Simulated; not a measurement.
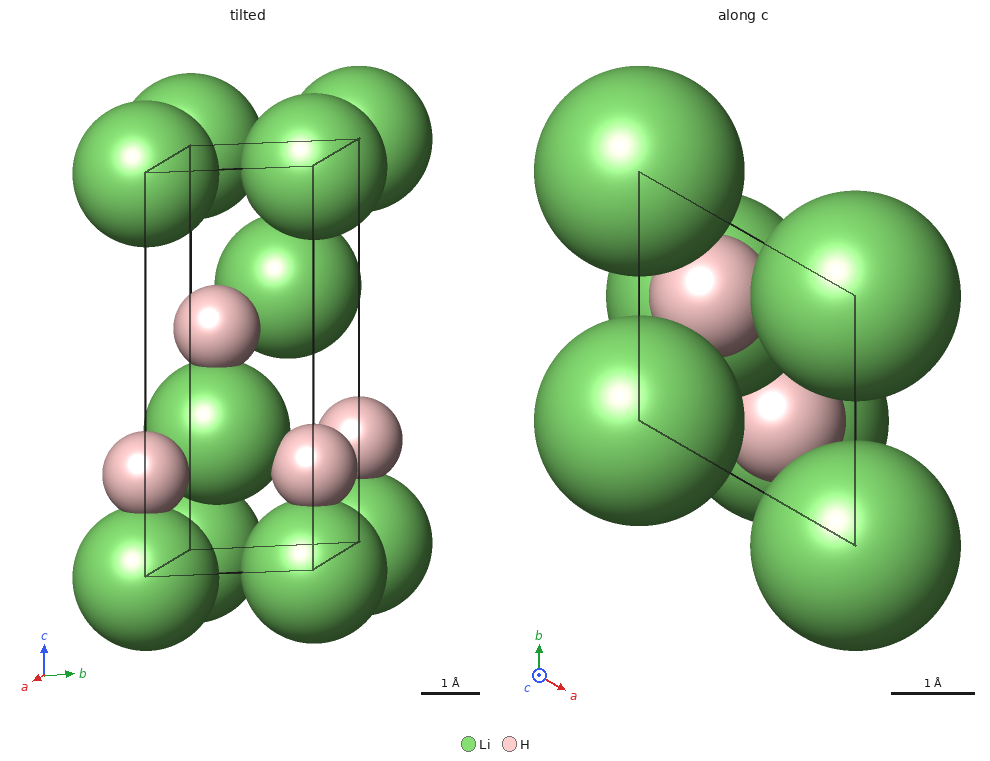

Shown here is a space-filling view of the crystal, taken slightly off an axis and along the c axis. Atoms at the boundary of the conventional unit cell (the box) are drawn once for each face, edge or corner they touch.

LiH, space group R3m (No. 160), a = 3.034 Å, b = 3.034 Å, c = 7.134 Å, α = 90.00°, β = 90.00°, γ = 120.00°. The structure was taken from a structure type filled with these elements by a generator (whether the compound takes this form wasn't checked). The cell was then strained or its atoms displaced on purpose. The program was used for an electronic-structure calculation on it.

This one geometry was computed with an electronic-structure code (DFT, plane waves, PAW) at three levels of theory: HSE06, PBE and r2SCAN. It was relaxed with r2SCAN and then strained.

**How does the band gap change with the level of theory?**

PBE: a gap of 4.20 eV, indirect; r2SCAN: a gap of 4.73 eV, indirect; HSE06: a gap of 5.26 eV, indirect.

**Collect the results in a table.**

| level | cutoff (eV) | k-mesh of the run's cell | gap (eV) | pressure (GPa) |
| --- | --- | --- | --- | --- |
| HSE06 | 420 | 8×8×8 | 5.26 | 0.8 |
| PBE | 420 | 10×10×10 | 4.20 | 1.1 |
| r2SCAN | 500 | 10×10×10 | 4.73 | 1.2 |

Gaps are taken on the k-mesh, the band path or extra points of each run.

Wall times with 2 atoms in the input: PBE single point, 0.49 s; r2SCAN single point, 1 s; HSE06 single point, 11 s. They ran on 4 threads of Arm Neoverse V2. Launch command: `dft run input.yaml --threads 4 --pin off --max-ram 4608MiB --backend cpu --events-out ev --progress --plain --runs-dir out`. The times give a sense of scale, and aren't a controlled comparison. The hosts were shared with other jobs. The program was a development build.
